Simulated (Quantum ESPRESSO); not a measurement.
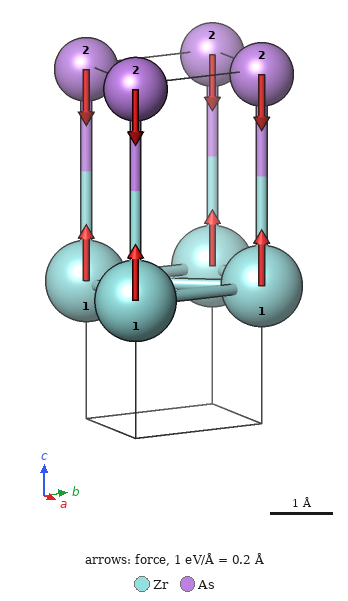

Starting geometry of solid ZrAs (a generated structure, set up in P6mm) with the computed forces as red arrows. The picture is a ball-and-stick view of the cell of the calculation, seen slightly off an axis.

The run lets cell and atoms move.

The calculation used Quantum ESPRESSO 7.5, Kohn-Sham DFT of a periodic cell, PBEsol, PseudoDojo 0.4 SR PBEsol stringent.

Input
```
&CONTROL
  calculation = 'vc-relax'
  prefix = 'pwscf'
  outdir = './tmp'
  pseudo_dir = './pseudo'
  tprnfor = .true.
  tstress = .true.
  disk_io = 'low'
  nstep = 40
  forc_conv_thr = 0.0004
  etot_conv_thr = 1d-05
/
&SYSTEM
  ibrav = 0
  nat = 2
  ntyp = 2
  ecutwfc = 104
  nbnd = 25
  occupations = 'smearing'
  smearing = 'fd'
  degauss = 0.00367493
/
&ELECTRONS
  conv_thr = 4d-10
  electron_maxstep = 120
  mixing_beta = 0.5
/
&IONS
  ion_dynamics = 'bfgs'
/
&CELL
  cell_dynamics = 'bfgs'
  press = 0
  press_conv_thr = 0.3
/
ATOMIC_SPECIES
Zr    91.2240 Zr.upf
As    74.9216 As.upf
CELL_PARAMETERS angstrom
   2.9485508000    0.0000000000    0.0000000000
  -1.4742754000    2.5535199000    0.0000000000
   0.0000000000    0.0000000000    5.8100822700
ATOMIC_POSITIONS crystal
Zr     0.0000000000    0.0000000000    0.3886288900
As     0.0000000000    0.0000000000    0.9860846100
K_POINTS automatic
10 10 5 0 0 0
```

Command:
```bash
OMP_NUM_THREADS=1 pw.x -in pw.in > pw.out
```

**What follows when this structure is relaxed?**

It isn't relaxed: the largest force vector, on Zr atoms, is 4.72 eV/Å. The atoms end up moving mostly along the starting forces (cosine between the two patterns 1.00). The energy falls by 576 meV per atom in 13 geometry steps. The largest force component goes from 4.7 to 0.0012 eV/Å. Pressure: 12.22 GPa at the start and −0.01 GPa at the end. The largest moves relative to the cell, 0.26 Å, are those of Zr1 and As2. Zr1 goes along +c. By element the largest moves are Zr 0.26 Å, As 0.26 Å. The drawn cell changes as follows: a = b 2.949 → 3.052 Å (+3.5 %), c 5.810 → 5.336 Å (−8.2 %); the volume changes by −1.6 %. Some distances before and after: Zr1–As2 3.471 → 2.668 Å, Zr1–As2 (another image) 2.339 → 2.668 Å, Zr1–Zr1 2.949 → 3.052 Å. The space group (tolerance 0.01 Å) goes from P6mm (No. 183) to P6/mmm (No. 191). Cost: 17 min on 1 thread of Arm Neoverse V1, with other jobs on the host, peak memory 0.15 GiB.
